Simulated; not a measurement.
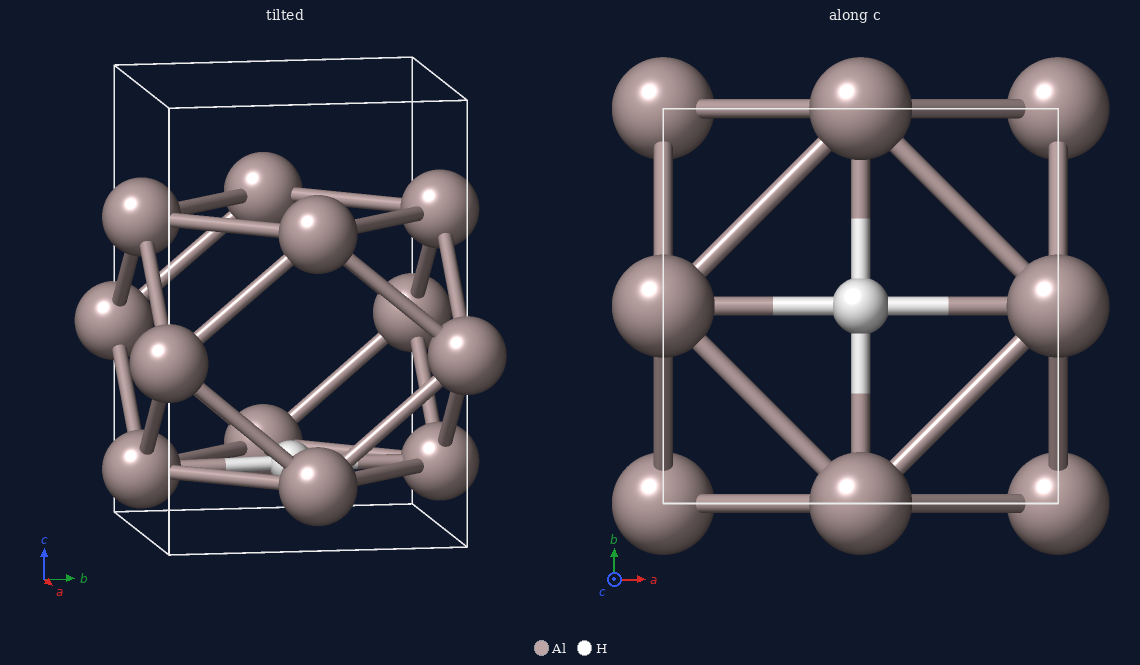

The image is a ball-and-stick drawing of a crystal, viewed slightly off an axis and along the c axis. Thin lines show the conventional unit cell, with boundary atoms drawn in all their periodic places. Cell: a = 4.10 Å, b = 4.10 Å, c = 6.11 Å, α = 90.00°, β = 90.00°, γ = 90.00°.

The initial geometry was a random cell made by a generator, so it need not be a real form of the compound. Earlier steps of the study, as a rule a relaxation of our own, may have changed the cell and positions, so they can lie some per cent off the listed ones. The program was used for an electronic-structure calculation on it.

Summary of the structure:

Answer. The solid is Al$_{5}$H. It is primitive tetragonal, space group P4mm (No. 99). In the cell are 5 Al, 1 H, which makes 1 formula unit. Counting atoms within bonding range gives coordination numbers of Al 7 to 9 (mean 8.0) and H 4.

All computed values are from DFT PBE, scalar-relativistic, plane waves, PAW. Settings: a kinetic-energy cutoff of 420 eV, a 10×10×6 k-point grid, Gaussian smearing of 0.1 eV, no spin polarisation.

Classify it as metallic or gapped, with the value.

Answer. No gap: in this calculation bands cross the Fermi level.

How charged are the atoms, by the Bader scheme?

Answer. Al -0.21 to +0.49 e; H -0.86 e.

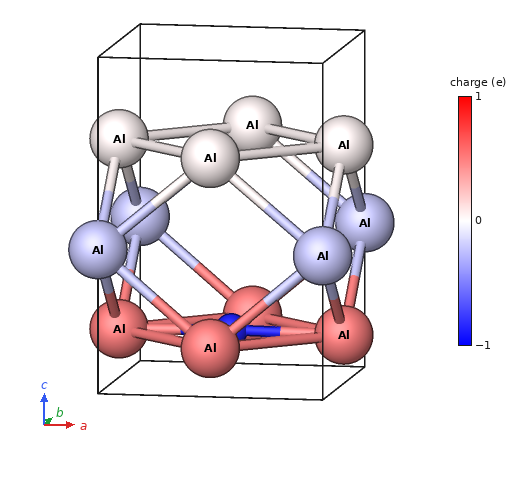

The atoms coloured by those charges. The run's cell of 6 atoms is drawn.

Do the forces and the stress vanish for this geometry?

Answer. Yes. All forces vanish to within 0.01 eV/Å. The pressure is 0.0 GPa, close to zero.

Time and hardware: the PBE single point behind this (6 atoms in its input) took 2 min on one thread of Arm Neoverse V1, with a peak memory of 0.46 GiB. The command was `dft run input.yaml --threads 1 --pin off --max-ram 2560MiB --backend cpu --events-out ev --progress --plain --runs-dir out`. The host was shared with other jobs. The program was a development build.
